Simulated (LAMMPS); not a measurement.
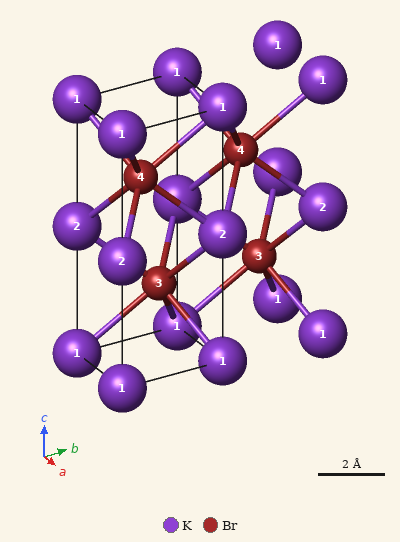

*The input geometry (ball-and-stick view of the cell of the calculation, repeated 1 × 2 × 1, seen slightly off an axis; atoms are numbered from 1 in the order of the input).*

Geometry relaxation, with input and output: KBr

- system: KBr (P6₃/mmc, 4 atoms in the cell)
- method: classical potential ffield.eim (style eim) (LAMMPS 22 Jul 2025 update 4)

The structure was built on a prototype by a generator. The geometry comes from this level: r2SCAN.

## Input
```
units metal
boundary p p p
atom_style charge
read_data data.lmp
pair_style eim
pair_coeff * * K Br ffield.eim K Br
thermo_style custom step pe press pxx pyy pzz pyz pxz pxy vol fmax
thermo_modify format float %.8f
dump 1 all custom 10 dump.lmp id type x y z fx fy fz
dump_modify 1 sort id format float %.8f
thermo 10
fix 1 all box/relax tri 0.0 vmax 0.001
min_style cg
minimize 0.0 1.0e-6 400 4000
minimize 0.0 1.0e-6 400 4000
unfix 1
undump 1
write_dump all custom end.lmp id type x y z modify sort id format float %.8f
run 0
```

## File data.lmp
```
crystal

4 atoms
2 atom types

0.0 4.55929826 xlo xhi
0.0 3.94846811 ylo yhi
0.0 8.02006474 zlo zhi
-2.27964913 0.00000000 0.00000000 xy xz yz

Masses

1 39.0983
2 79.9040

Atoms

1 1 0.0 0.00000000 0.00000000 0.00000000
2 1 0.0 0.00000000 0.00000000 4.01003237
3 2 0.0 0.00000000 2.63231207 2.00501618
4 2 0.0 2.27964913 1.31615604 6.01504855
```

Hardware: 1 thread of Arm Neoverse V1, 24 GiB of memory available, shared host.

Launched with:
```bash
lmp -in in.lmp -log none -nocite
```

## Log
```
using 1 OpenMP thread(s) per MPI task
Reading data file ...
  triclinic box = (0 0 0) to (4.5592983 3.9484681 8.0200647) with tilt (-2.2796491 0 0)
WARNING: Triclinic box skew is large. LAMMPS will run inefficiently. (src/src/domain.cpp:221)
  1 by 1 by 1 MPI processor grid
  reading atoms ...
  4 atoms
  read_data CPU = 0.001 seconds
Neighbor list info ...
  max neighbors/atom: 2000, page size: 100000
  master list distance cutoff = 10.901
  ghost atom cutoff = 10.901
  binsize = 5.4505, bins = 2 1 2
  1 neighbor lists, perpetual/occasional/extra = 1 0 0
  (1) pair eim, perpetual
      attributes: half, newton on
      pair build: half/bin/atomonly/newton/tri
      stencil: half/bin/3d/tri
      bin: standard
Setting up cg style minimization ...
  Unit style    : metal
  Current step  : 0
WARNING: Energy due to 6 extra global DOFs will be included in minimizer energies
 (src/src/min.cpp:222)
Per MPI rank memory allocation (min/avg/max) = 4.49 | 4.49 | 4.49 Mbytes
   Step         PotEng         Press           Pxx            Pyy            Pzz            Pyz            Pxz            Pxy           Volume          Fmax
         0  -11.22443203 -21274.14558490 -24419.92923073 -24419.92271778 -14982.58480618 0.00000000 0.00000000 -0.00000000 144.37916061 0.00000011
        10  -11.24049365 -85.63245983 -1001.73026304 -999.31400605 1744.14688961 -0.00000000 -0.00000000 797.41883767 142.65046750 0.01741351
        20  -11.24080243 -0.02771379 -0.27666784 -1.26928943 1.46281590 -0.00000000 -0.00000000 -1.71714739 142.59495893 0.00011432
        30  -11.24080243 0.21160271 0.31256392 0.33749392 -0.01524971 -0.00000000 0.00000000 0.01093783 142.59489495 0.00000989
        40  -11.24080243 0.02334384 0.15085337 -0.05913037 -0.02169148 0.00000000 0.00000000 0.09526704 142.59491342 0.00000278
        50  -11.24080243 0.00552487 0.00432635 -0.00049226 0.01274050 -0.00000000 -0.00000000 0.01259904 142.59491613 0.00000009
        54  -11.24080243 0.00500193 0.00487004 0.00628962 0.00384615 0.00000000 0.00000000 -0.00123664 142.59491594 0.00000027
Loop time of 0.00225897 on 1 procs for 54 steps with 4 atoms

92.5% CPU use with 1 MPI tasks x 1 OpenMP threads

Minimization stats:
  Stopping criterion = force tolerance
  Energy initial, next-to-last, final =
     -11.2244320259044  -11.2408024321409  -11.2408024321409
  Force two-norm initial, final = 3.3923532 8.9075004e-07
  Force max component initial, final = 2.2005871 5.6499819e-07
  Final line search alpha, max atom move = 1 5.6499819e-07
  Iterations, force evaluations = 54 96

MPI task timing breakdown:
Section |  min time  |  avg time  |  max time  |%varavg| %total
---------------------------------------------------------------
Pair    | 0.0011211  | 0.0011211  | 0.0011211  |   0.0 | 49.63
Neigh   | 0          | 0          | 0          |   0.0 |  0.00
Comm    | 0.00021321 | 0.00021321 | 0.00021321 |   0.0 |  9.44
Output  | 0.00013455 | 0.00013455 | 0.00013455 |   0.0 |  5.96
Modify  | 0          | 0          | 0          |   0.0 |  0.00
Other   |            | 0.0007901  |            |       | 34.98

Nlocal:              4 ave           4 max           4 min
Histogram: 1 0 0 0 0 0 0 0 0 0
Nghost:            640 ave         640 max         640 min
Histogram: 1 0 0 0 0 0 0 0 0 0
Neighs:            258 ave         258 max         258 min
Histogram: 1 0 0 0 0 0 0 0 0 0

Total # of neighbors = 258
Ave neighs/atom = 64.5
Neighbor list builds = 0
Dangerous builds = 0
Setting up cg style minimization ...
  Unit style    : metal
  Current step  : 54
WARNING: Energy due to 6 extra global DOFs will be included in minimizer energies
 (src/src/min.cpp:222)
Per MPI rank memory allocation (min/avg/max) = 5.741 | 5.741 | 5.741 Mbytes
   Step         PotEng         Press           Pxx            Pyy            Pzz            Pyz            Pxz            Pxy           Volume          Fmax
        54  -11.24080243 0.00500193 0.00487004 0.00628962 0.00384615 0.00000000 0.00000000 -0.00123664 142.59491594 0.00000027
        55  -11.24080243 -0.00157142 -0.00111944 -0.00038688 -0.00320792 -0.00000000 0.00000000 -0.00109379 142.59491640 0.00000026
Loop time of 0.000106986 on 1 procs for 1 steps with 4 atoms

32.7% CPU use with 1 MPI tasks x 1 OpenMP threads

Minimization stats:
  Stopping criterion = force tolerance
  Energy initial, next-to-last, final =
     -11.2408024321409  -11.2408024321409  -11.2408024321409
  Force two-norm initial, final = 8.8609913e-07 4.9672825e-07
  Force max component initial, final = 5.597807e-07 2.8550766e-07
  Final line search alpha, max atom move = 1 2.8550766e-07
  Iterations, force evaluations = 1 2

MPI task timing breakdown:
Section |  min time  |  avg time  |  max time  |%varavg| %total
---------------------------------------------------------------
Pair    | 3.8434e-05 | 3.8434e-05 | 3.8434e-05 |   0.0 | 35.92
Neigh   | 0          | 0          | 0          |   0.0 |  0.00
Comm    | 7.375e-06  | 7.375e-06  | 7.375e-06  |   0.0 |  6.89
Output  | 0          | 0          | 0          |   0.0 |  0.00
Modify  | 0          | 0          | 0          |   0.0 |  0.00
Other   |            | 6.118e-05  |            |       | 57.18

Nlocal:              4 ave           4 max           4 min
Histogram: 1 0 0 0 0 0 0 0 0 0
Nghost:            640 ave         640 max         640 min
Histogram: 1 0 0 0 0 0 0 0 0 0
Neighs:            258 ave         258 max         258 min
Histogram: 1 0 0 0 0 0 0 0 0 0

Total # of neighbors = 258
Ave neighs/atom = 64.5
Neighbor list builds = 0
Dangerous builds = 0
WARNING: No fixes with time integration, atoms won't move
Setting up Verlet run ...
  Unit style    : metal
  Current step  : 55
  Time step     : 0.001
Per MPI rank memory allocation (min/avg/max) = 3.365 | 3.365 | 3.365 Mbytes
   Step         PotEng         Press           Pxx            Pyy            Pzz            Pyz            Pxz            Pxy           Volume          Fmax
        55  -11.24080243 -0.00157142 -0.00111944 -0.00038688 -0.00320792 0.00000000 0.00000000 -0.00109379 142.59491640 0.00000026
Loop time of 1.358e-06 on 1 procs for 0 steps with 4 atoms

73.6% CPU use with 1 MPI tasks x 1 OpenMP threads

MPI task timing breakdown:
Section |  min time  |  avg time  |  max time  |%varavg| %total
---------------------------------------------------------------
Pair    | 0          | 0          | 0          |   0.0 |  0.00
Neigh   | 0          | 0          | 0          |   0.0 |  0.00
Comm    | 0          | 0          | 0          |   0.0 |  0.00
Output  | 0          | 0          | 0          |   0.0 |  0.00
Modify  | 0          | 0          | 0          |   0.0 |  0.00
Other   |            | 1.358e-06  |            |       |100.00

Nlocal:              4 ave           4 max           4 min
Histogram: 1 0 0 0 0 0 0 0 0 0
Nghost:            640 ave         640 max         640 min
Histogram: 1 0 0 0 0 0 0 0 0 0
Neighs:            258 ave         258 max         258 min
Histogram: 1 0 0 0 0 0 0 0 0 0

Total # of neighbors = 258
Ave neighs/atom = 64.5
Neighbor list builds = 0
Dangerous builds = 0
```

## Trajectory as extended XYZ (Å, eV, eV/Å), 8 frames, from step=0 to step=55
```
4
Lattice="4.5593 0.0000 0.0000 -2.2796 3.9485 0.0000 0.0000 0.0000 8.0201" Properties=species:S:1:pos:R:3:forces:R:3 step=0 energy=-11.22443 pressure_GPa=-2.13
K     0.0000    0.0000    0.0000    0.0000   0.0000   0.0000
K     0.0000    0.0000    4.0100    0.0000   0.0000   0.0000
Br    0.0000    2.6323    2.0050    0.0000   0.0000   0.0000
Br    2.2796    1.3162    6.0150    0.0000   0.0000   0.0000
4
Lattice="4.5229 0.0000 0.0000 -2.2663 3.9169 0.0000 0.0000 0.0000 8.0522" Properties=species:S:1:pos:R:3:forces:R:3 step=10 energy=-11.24049 pressure_GPa=-0.01
K     0.0182    0.0158   -0.0161    0.0000   0.0000   0.0000
K     0.0182    0.0158    4.0100    0.0000   0.0000   0.0000
Br    0.0142    2.6271    1.9970   -0.0174   0.0000   0.0000
Br    2.2787    1.3214    6.0231    0.0174   0.0000   0.0000
4
Lattice="4.5172 0.0000 0.0000 -2.2586 3.9120 0.0000 0.0000 0.0000 8.0693" Properties=species:S:1:pos:R:3:forces:R:3 step=20 energy=-11.24080 pressure_GPa=-0.00
K     0.0210    0.0182   -0.0246    0.0000   0.0000   0.0000
K     0.0210    0.0182    4.0100    0.0000   0.0000   0.0000
Br    0.0210    2.6262    1.9927    0.0001   0.0000   0.0000
Br    2.2797    1.3222    6.0274   -0.0001   0.0000   0.0000
4
Lattice="4.5172 0.0000 0.0000 -2.2586 3.9120 0.0000 0.0000 0.0000 8.0693" Properties=species:S:1:pos:R:3:forces:R:3 step=30 energy=-11.24080 pressure_GPa=0.00
K     0.0211    0.0182   -0.0246    0.0000   0.0000   0.0000
K     0.0211    0.0182    4.0100    0.0000   0.0000   0.0000
Br    0.0210    2.6262    1.9927    0.0000   0.0000   0.0000
Br    2.2797    1.3222    6.0274    0.0000   0.0000   0.0000
4
Lattice="4.5172 0.0000 0.0000 -2.2586 3.9120 0.0000 0.0000 0.0000 8.0693" Properties=species:S:1:pos:R:3:forces:R:3 step=40 energy=-11.24080 pressure_GPa=0.00
K     0.0211    0.0182   -0.0246    0.0000   0.0000   0.0000
K     0.0211    0.0182    4.0100    0.0000   0.0000   0.0000
Br    0.0211    2.6262    1.9927    0.0000   0.0000   0.0000
Br    2.2796    1.3222    6.0274    0.0000   0.0000   0.0000
4
Lattice="4.5172 0.0000 0.0000 -2.2586 3.9120 0.0000 0.0000 0.0000 8.0693" Properties=species:S:1:pos:R:3:forces:R:3 step=50 energy=-11.24080 pressure_GPa=0.00
K     0.0211    0.0182   -0.0246    0.0000   0.0000   0.0000
K     0.0211    0.0182    4.0100    0.0000   0.0000   0.0000
Br    0.0211    2.6262    1.9927    0.0000   0.0000   0.0000
Br    2.2796    1.3222    6.0274    0.0000   0.0000   0.0000
4
Lattice="4.5172 0.0000 0.0000 -2.2586 3.9120 0.0000 0.0000 0.0000 8.0693" Properties=species:S:1:pos:R:3:forces:R:3 step=54 energy=-11.24080 pressure_GPa=0.00
K     0.0211    0.0182   -0.0246    0.0000   0.0000   0.0000
K     0.0211    0.0182    4.0100    0.0000   0.0000   0.0000
Br    0.0211    2.6262    1.9927    0.0000   0.0000   0.0000
Br    2.2796    1.3222    6.0274    0.0000   0.0000   0.0000
4
Lattice="4.5172 0.0000 0.0000 -2.2586 3.9120 0.0000 0.0000 0.0000 8.0693" Properties=species:S:1:pos:R:3:forces:R:3 step=55 energy=-11.24080 pressure_GPa=-0.00
K     4.5382    0.0182    8.0447    0.0000   0.0000   0.0000
K     0.0211    0.0182    4.0100    0.0000   0.0000   0.0000
Br    0.0211    2.6262    1.9927    0.0000   0.0000   0.0000
Br    2.2796    1.3222    6.0274    0.0000   0.0000   0.0000
```

## Results in brief

| quantity | value |
| --- | --- |
| outcome | converged |
| space group (tolerance 0.01 Å) | P6₃/mmc (194) |
| potential energy | −11.2408 eV |
| pressure | 0.00 GPa |
| final volume | 142.59 Å³ |
| final cell | a = 4.517 Å, b = 4.517 Å, c = 8.069 Å, α = 90.00°, β = 90.00°, γ = 120.00° |
| peak memory | 0.035 GiB |

Run time: the LAMMPS run behind this (4 atoms in its input) needed 0.13 s on one thread of Arm Neoverse V1. The machine was shared with other jobs.
